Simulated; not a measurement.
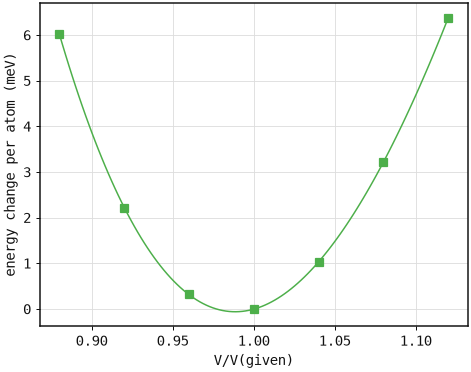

The picture above shows the energy change per atom against V/V(given).

How it was computed, with an electronic-structure code: plane-wave DFT, scalar-relativistic PAW made under PBE with cores redone for the functional, no dispersion; the given relaxed cell is scaled uniformly, energy at zero smearing counts from the unscaled cell, pressure at the given Fermi-Dirac smearing is positive in compression. Level: PBEsol, no spin polarisation.

Q: For which of these solids was it computed?
A. Zn, Fd-3m (No. 227), 22.6 Å³/atom
B. Ir, P6_3/mmc (No. 194), 14.1 Å³/atom
C. Li, Fd-3m (No. 227), 25.6 Å³/atom

A: C, Li: energy change per atom from 0.00 meV to 6.38 meV, V0 25.32 Å³/atom, B0 5.47 GPa. The others give: Ir, energy change per atom from 0 meV to 307 meV, V0 14.11 Å³/atom, B0 382 GPa; Zn, energy change per atom from 0.00 meV to 46.48 meV, V0 22.55 Å³/atom, B0 35.7 GPa.

Timing: 21 timed runs behind this (PBEsol equation of state; inputs of 2 atoms) took 0.33 to 2.9 s of wall time each (median 1.9 s), on 2 threads of Arm Neoverse V1 (where recorded). Some hosts were shared, and the program was a development build.
